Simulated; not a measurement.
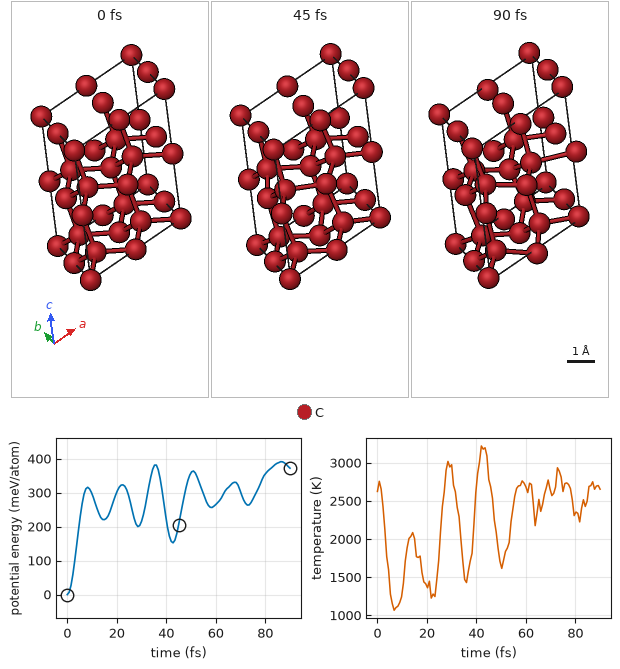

First-principles dynamics of a 16-atom cell of C, 90 fs long. The cell was cut from the diamond crystal. Frames and the history of the run. The picture is a ball-and-stick view of the reduced simulation cell, seen slightly off an axis. Bonds to atoms that aren't drawn are left out. Lengths and directions refer to the drawn axes.

The calculation used DFT PBE, scalar-relativistic, plane waves, PAW. Settings: plane-wave cutoff 420 eV; k-point mesh 3 × 3 × 3; Fermi-Dirac smearing 0.24 eV; volume 1.05 times that of the reference cell; Langevin thermostat (NVT); set temperature 2800 K; time step 0.75 fs; friction 0.02 per fs.

### Describe the run.

Over the second half the temperature averages 2490 K (spread ±306 K). The potential energy in the second half lies on average 318 meV per atom above the first frame. In the second half of the run the atoms are, in the root-mean-square, this far from where they began (common drift taken out): C 0.14 Å. The run lasts only 90 fs, too short to tell vibration from diffusion.

Cost: the PBE dynamics run behind this (16 atoms in its input) took 11 min (wall time) on one thread of Arm Neoverse V1. Launch command: `dft run input.yaml --threads 1 --pin off --max-ram 3072MiB --backend cpu --events-out ev --progress --plain --runs-dir out`. The host was shared, so the time is rough. The program was a development build.
